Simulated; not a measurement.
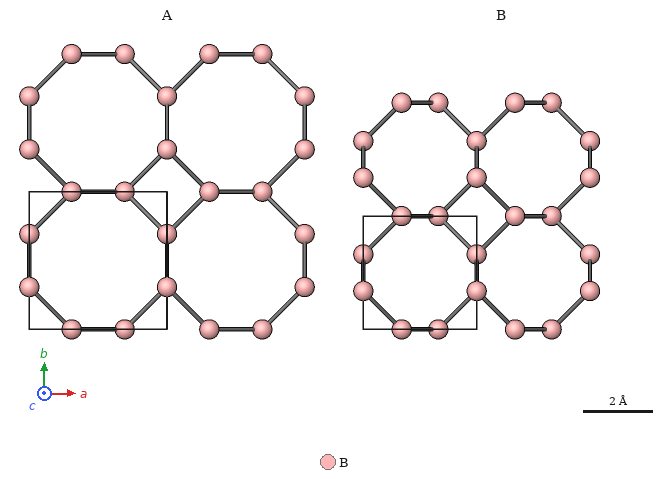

Two geometries of crystalline B (a generated structure, set up in P4_122) (coarse preliminary run), drawn at one scale. One is the start of a relaxation, the other its converged end. Style: ball-and-stick. Shown: the cell of the calculation, repeated 2 × 2 × 1 with one cell outlined, along the c axis.

The calculation used DFT PBE, scalar-relativistic, plane waves, PAW. Settings: plane-wave cutoff 420 eV; k-point mesh 6 × 6 × 6; occupations gaussian; smearing width 0.1 eV; no spin polarisation; cell and atoms relaxed; force threshold 0.04 eV/Å; at most 70 steps.

**Which geometry has the lower energy?**

Structure A is the relaxed one. Over 14 accepted moves (16 points after the start) the energy falls by 561 meV per atom. The largest force component goes from 0.52 to 0.0039 eV/Å. Pressure: 34.26 GPa at the start and −0.23 GPa at the end. At 2 points the geometry stayed and the basis and grid were re-selected for the new cell (energy shift of 25.3 meV per atom at most each time). The largest moves relative to the cell, 0.12 Å, are those of B atoms. The volume changes by +8.2 %, with a = b 3.296 → 4.003 Å (+21.5 %), c 2.544 → 1.866 Å (−26.7 %). Near-neighbour distances that change, for instance: B–B 2.544 → 1.866 Å, B–B 1.659 → 1.802 Å, B–B 1.701 → 1.802 Å. Bond angles that change, for instance: B–B–B 100.2° → 62.4°, B–B–B 97.7° → 116.8°, B–B–B 98.0° → 93.8°. The space group stays P4_122 (No. 91). Cost: 17 s on 1 thread of AMD EPYC 7B13 (Zen 3), with other jobs on the host, peak memory 0.35 GiB.

Limits of the set-up: the k-point mesh may be coarse for a cell with partly filled bands.
